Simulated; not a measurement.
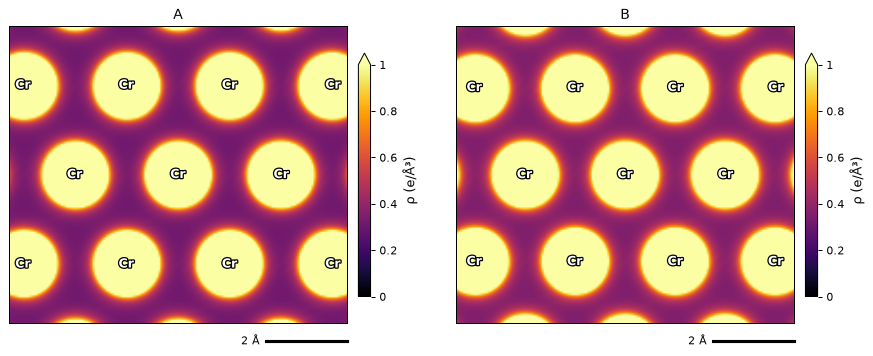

Cr. The valence pseudo-density of two cells that differ in size, on the (010) plane of each (indices in the axes of the calculation cell), at one length scale and on one colour scale; one has 10.7 and the other 11.6 Å³ an atom.

The calculation used DFT, r2SCAN, plane waves (500 eV) with PAW, scalar-relativistic.

Core electrons are frozen (PAW), and the valence fields are smoothed inside the atomic spheres.

The larger cell:

```cif
data_structure
_symmetry_space_group_name_H-M 'P 1'
_symmetry_Int_Tables_number 1
_cell_length_a 2.5433
_cell_length_b 2.5433
_cell_length_c 2.5433
_cell_angle_alpha 60.000
_cell_angle_beta 60.000
_cell_angle_gamma 60.000
_cell_volume 11.63
loop_
_atom_site_label
_atom_site_type_symbol
_atom_site_fract_x
_atom_site_fract_y
_atom_site_fract_z
_atom_site_occupancy
Cr1 Cr 0.00000 0.00000 0.00000 1
```

The smaller cell: a = 2.474 Å, b = 2.474 Å, c = 2.474 Å, α = 60.00°, β = 60.00°, γ = 60.00°.

Which is the denser cell? Describe the effect of the change.

Answer. Panel B is the smaller cell, by 8 % in volume. From the larger cell to the smaller, the shortest Cr–Cr contact goes from 2.54 to 2.47 Å, and the density at its midpoint from 0.34 to 0.38 e/Å³; the pressure goes from 0.0 to 25 GPa.

Two timed runs behind this (r2SCAN equation of state) took 35 s of wall time each, on one thread of Intel Xeon Platinum 8259CL (Skylake/Cascade Lake). Launch command: `dft run input.yaml --threads 1 --pin off --max-ram 3584MiB --backend cpu --events-out ev --progress --plain --runs-dir out`. The hosts were shared with other jobs. The program was a development build.
